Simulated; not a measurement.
# AlO5: what the fields show

```cif
data_structure
_symmetry_space_group_name_H-M 'P 1'
_symmetry_Int_Tables_number 1
_cell_length_a 5.9224
_cell_length_b 5.9224
_cell_length_c 5.9224
_cell_angle_alpha 90.000
_cell_angle_beta 90.000
_cell_angle_gamma 90.000
_cell_volume 207.73
loop_
_atom_site_label
_atom_site_type_symbol
_atom_site_fract_x
_atom_site_fract_y
_atom_site_fract_z
_atom_site_occupancy
Al1 Al 0.50000 0.50000 0.00000 1
Al2 Al 0.00000 0.50000 0.50000 1
Al3 Al 0.00000 0.00000 0.00000 1
Al4 Al 0.50000 0.00000 0.50000 1
O1 O 0.62535 0.62535 0.37465 1
O2 O 0.12535 0.62535 0.87465 1
O3 O 0.12535 0.12535 0.37465 1
O4 O 0.62535 0.12535 0.87465 1
O5 O 0.62535 0.87465 0.12535 1
O6 O 0.12535 0.87465 0.62535 1
O7 O 0.12535 0.37465 0.12535 1
O8 O 0.62535 0.37465 0.62535 1
O9 O 0.87465 0.62535 0.12535 1
O10 O 0.37465 0.62535 0.62535 1
O11 O 0.37465 0.12535 0.12535 1
O12 O 0.87465 0.12535 0.62535 1
O13 O 0.87465 0.87465 0.37465 1
O14 O 0.37465 0.87465 0.87465 1
O15 O 0.37465 0.37465 0.37465 1
O16 O 0.87465 0.37465 0.87465 1
O17 O 0.25000 0.75000 0.25000 1
O18 O 0.75000 0.75000 0.75000 1
O19 O 0.75000 0.25000 0.25000 1
O20 O 0.25000 0.25000 0.75000 1
```

Space group F-43m; a structure generated by program, which may or may not match a known phase; spin-polarised.

All numbers below come from DFT PBE, scalar-relativistic, plane waves, PAW.

Core electrons are frozen (PAW), and the valence fields are smoothed inside the atomic spheres.

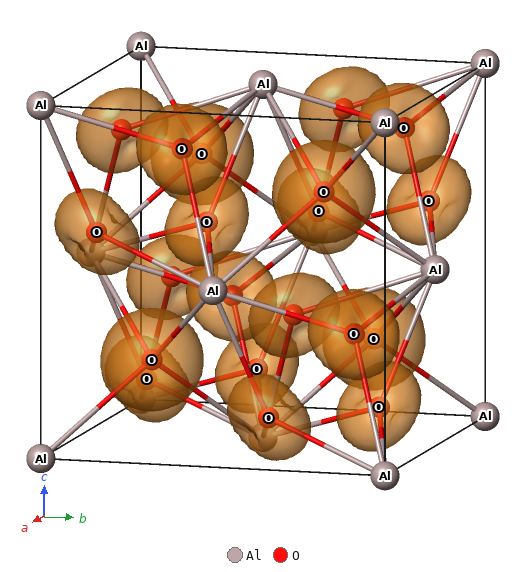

Figure 1. Isosurface of the spin density (up minus down) at +0.08 e/Å³ (orange), seen slightly off an axis. Sticks mark near contacts.

Question: Where is the spin, and how is it ordered?

Answer: The largest spin moments sit on O: +1.1 μB (×4) and +0.4 μB (×16) in one cell of 24 atoms, with smaller moments on Al (up to −0.07 μB): parallel main moments (a ferromagnetic arrangement) in this solution. The cell of the calculation (6 atoms) carries 2.9 μB of net spin moment.

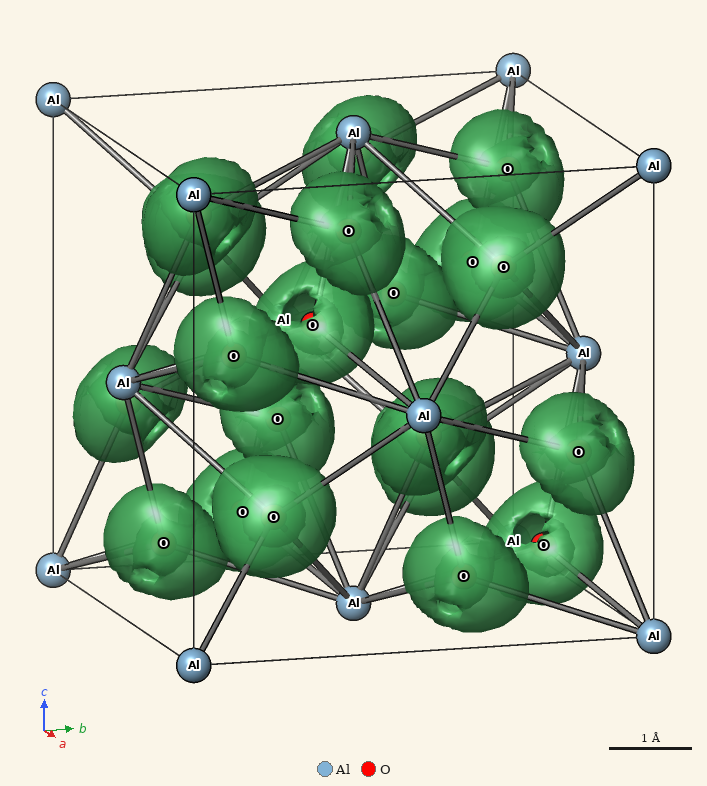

Figure 2. Isosurface of the electron localisation function at 0.75 (green), seen slightly off an axis. Only the valence region is drawn (cores and ρ < 0.01 e/Å³ removed). Sticks mark near contacts.

Question: Where are the electrons localised?

Answer: The surface consists of 20 regions wrapped around O (the valence shell of each), counted in one cell of 24 atoms. Regions shared between cells count once. Profiles from the grid: Al–O (2.45 Å): the ELF is about 0.30 at the midpoint (no localised pair shows between them). Al–O (2.56 Å): the ELF is about 0.30 at the midpoint; no shared electron pair shows on this line.

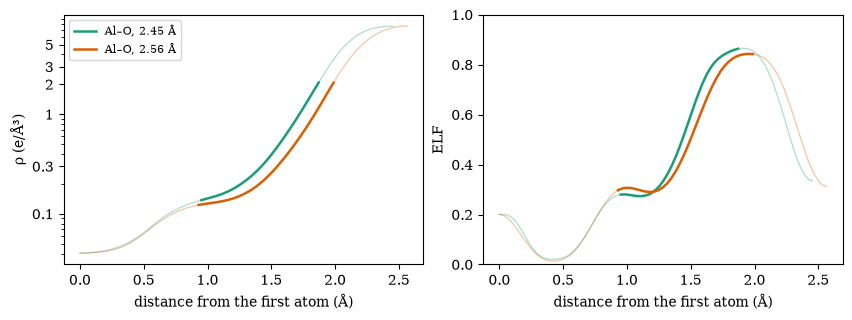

Figure 3. Valence pseudo-density and ELF along straight lines between neighbouring atoms. Thin, pale parts lie inside the atomic spheres.

Question: Compare the contacts.

Answer: Al–O (2.45 Å): ρ is about 0.19 e/Å³ halfway; the ELF is about 0.30 at the midpoint (no shared electron pair shows on this line).
Al–O (2.56 Å): the density is about 0.16 e/Å³ at the midpoint; the ELF is about 0.30 at the midpoint: no shared electron pair shows on this line.

Question: Does the calculation make it a metal, or give it a gap?

Answer: It is gapless in this calculation (a metal or semimetal).

Time and hardware: the PBE cell relaxation behind this (6 atoms in its input) took 3.8 min (wall time) on one thread of Intel Xeon at 2.5 GHz (Skylake/Cascade Lake), with a peak memory of 0.48 GiB. Command: `dft run input.yaml --threads 1 --pin off --max-ram 2560MiB --backend cpu --events-out ev --progress --plain --runs-dir out`. The host was shared with other jobs. The program was a development build.
